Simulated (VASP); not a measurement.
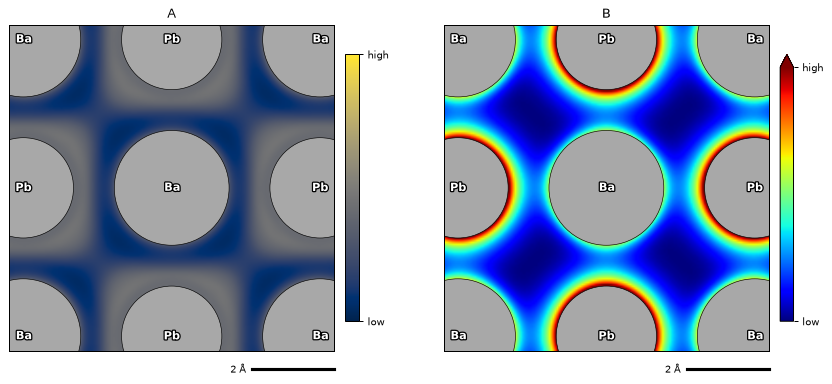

BaPb: 2 fields on the (100) plane of the conventional cell, with unlabelled colour scales. Grey discs cover the atomic cores.

Space group Fm-3m; a generated structure, not necessarily the stable one.

Computed with Kohn-Sham DFT of a periodic cell, PBE, VASP PAW PBE potentials, recommended (VASP 6.6.1).

```
CELL_PARAMETERS angstrom
7.23698 0.00000 0.00000
0.00000 7.23698 0.00000
0.00000 0.00000 7.23698
ATOMIC_POSITIONS crystal
Ba 0.00000 0.00000 0.00000
Ba 0.50000 0.50000 0.00000
Ba 0.50000 0.00000 0.50000
Ba 0.00000 0.50000 0.50000
Pb 0.50000 0.00000 0.00000
Pb 0.00000 0.50000 0.00000
Pb 0.00000 0.00000 0.50000
Pb 0.50000 0.50000 0.50000
```

Match the panels to the quantities (electron localisation function and valence pseudo-density).

Panel A: electron localisation function. Panel B: valence pseudo-density. From the grid: Ba–Pb (3.62 Å): ρ at the midpoint is about 0.1 e/Å³; the ELF is about 0.15 at the midpoint (no shared electron pair shows on this line).

Timing: the PBE single point behind this (2 atoms in its input) took 42 s on one MPI rank of AMD EPYC 7R13 (Zen 3). Launch command: `mpirun -np 1 vasp_std > vasp.out`. The host was shared, so the time is rough.
